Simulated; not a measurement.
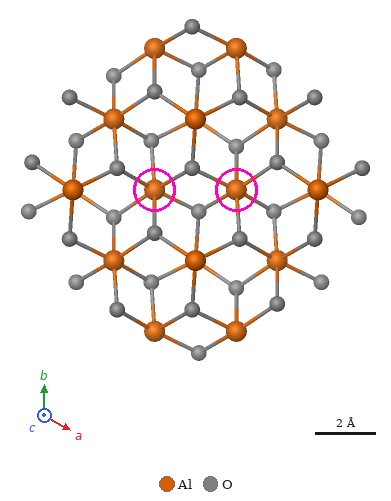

Perfect Al₂O₃. A ball-and-stick model of the atoms within 6.0 Å of one point, in a slice 4.2 Å thick across the line of sight, seen along the c axis.

These are results of an electronic-structure code, DFT, PBEsol, PAW, plane waves, not measurements. Set-up: plane-wave cutoff 420 eV; k-point mesh 1 × 1 × 1; mesh shifted by (0.25, 0.25, 0.25); no spin polarisation. Fermi-Dirac smearing of 0.01 eV. The axes drawn are those of the host's conventional cell.

Two aluminium atoms are replaced by zinc, the two sites 2.8 Å apart at the ringed places, in charge state 0. The supercell has 120 sites, and the atoms are relaxed at the host's cell.

How do the neighbours respond?

One site: in the host the Al atom has 6 O at 1.86 to 1.97 Å; the Zn atom ends with 6 O at 1.93 to 2.14 Å. The other site: in the host the Al atom has 6 O at 1.86 to 1.97 Å; the Zn atom ends with 6 O at 1.93 to 2.14 Å. Of the host's atoms, an oxygen atom moves furthest from its site, by 0.14 Å. The Zn atom itself moves about 0.10 Å from where it was put, the exact value depending on how a shift of the host is counted. The Zn atom itself moves about 0.09 Å from where it was put, the exact value depending on how a shift of the host is counted.

The relaxed defect, seen from the same direction:

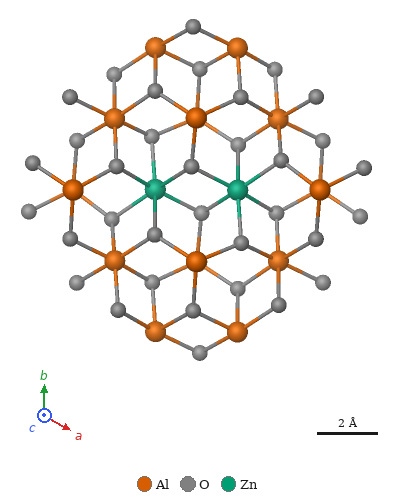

Timing: the PBEsol relaxation behind this (120 atoms in its input) took 6.1 s of wall time on one NVIDIA GB200 GPU, with 8 threads of Arm Neoverse V2. Launch command: `dft run in.yaml --threads 8 --pin off --max-ram 118750MiB --runs-dir r --events-out ev --progress --plain --backend cuda --devices 0, --max-vram 170GiB`. The machine was shared with other jobs. The program was a development build.
